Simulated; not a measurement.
```
Hg S
1.0
     5.96540    0.00000    0.00000
     0.00000    0.00000   -5.96540
     0.00000    5.96540    0.00000
Hg S
4 4
Cartesian
  2.9827 0.0000 -2.9827
  0.0000 2.9827 -2.9827
  0.0000 0.0000 0.0000
  2.9827 2.9827 0.0000
  1.4913 1.4913 -4.4741
  4.4741 4.4741 -4.4741
  4.4741 1.4913 -1.4913
  1.4913 4.4741 -1.4913
```

Space group F-43m; a generated structure, not necessarily the stable one; changed on purpose from its base cell (volume × 1.000 of the coarse rest volume).

Theory: DFT PBE, spin-orbit coupling, plane waves, PAW.

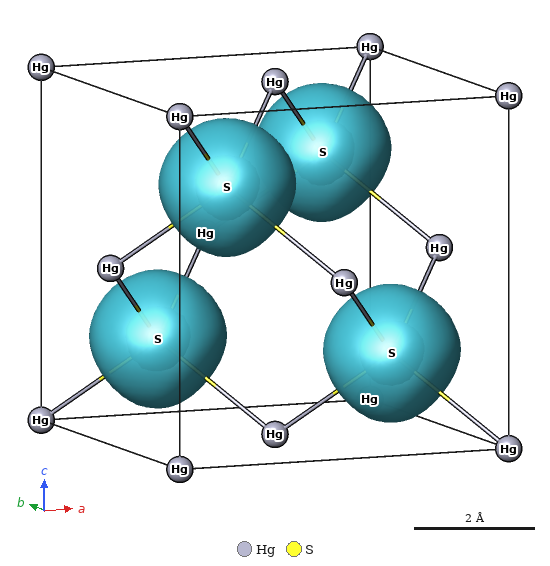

HgS. Isosurface of the ELF at 0.7 (cyan), seen slightly off an axis. Core shells and regions of very low density are left out. Sticks mark near contacts.

**What do the ELF domains correspond to?**

The ELF exceeds this value in four regions wrapped around S (the valence shell of each), counted in one cell of 8 atoms. Regions shared between cells count once.

Values along some short contacts:
Hg–S (2.58 Å): the ELF peaks at about 0.90 in the valence shell of S, 0.8 Å from its nucleus, and drops to about 0.20 between the two atoms.

Cost: the PBE single point with spin-orbit coupling behind this (2 atoms in its input) took 34 s (wall time) on one thread of Arm Neoverse V2, with a peak memory of 0.52 GiB. Command: `dft run input.yaml --threads 1 --pin off --max-ram 2560MiB --backend cpu --events-out ev --progress --plain --runs-dir out`. The host was shared, so the time is rough. The program was a development build.
